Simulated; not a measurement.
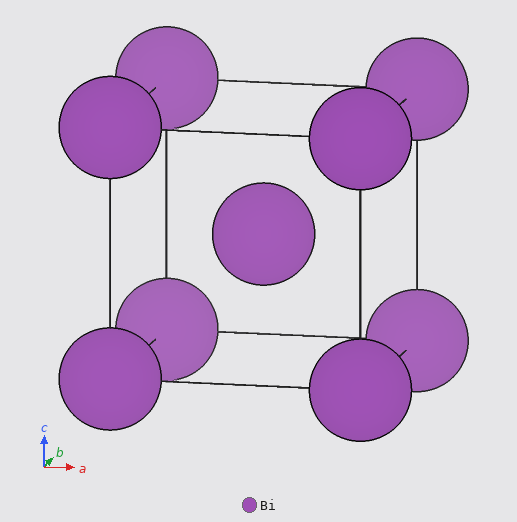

Shown here is a spheres-only view of the crystal, taken slightly off an axis. The edges of the conventional unit cell are marked.

Bi, space group Im-3m (No. 229), a = 3.93 Å, b = 3.93 Å, c = 3.93 Å, α = 90.00°, β = 90.00°, γ = 90.00°.

Results below were computed with DFT HSE06, scalar-relativistic, plane waves, PAW; the settings were an energy cutoff of 420 eV, k-points about 0.28 Å⁻¹ apart, Gaussian smearing of 0.05 eV, no spin polarisation.

**How large a gap does the method give, if there is one?**

No gap: in this calculation bands cross the Fermi level.

**Give the pressure and its sign.**

The computed pressure is 0.0 GPa, close to zero.

The cell started as a structure type filled with this element by a generator (whether the element takes this form wasn't checked). The cell was then set to another volume. It went into a calculation with the program.

The HSE06 single point behind this took 13 s of wall time on 4 threads (processor not recorded). The program was a development build.
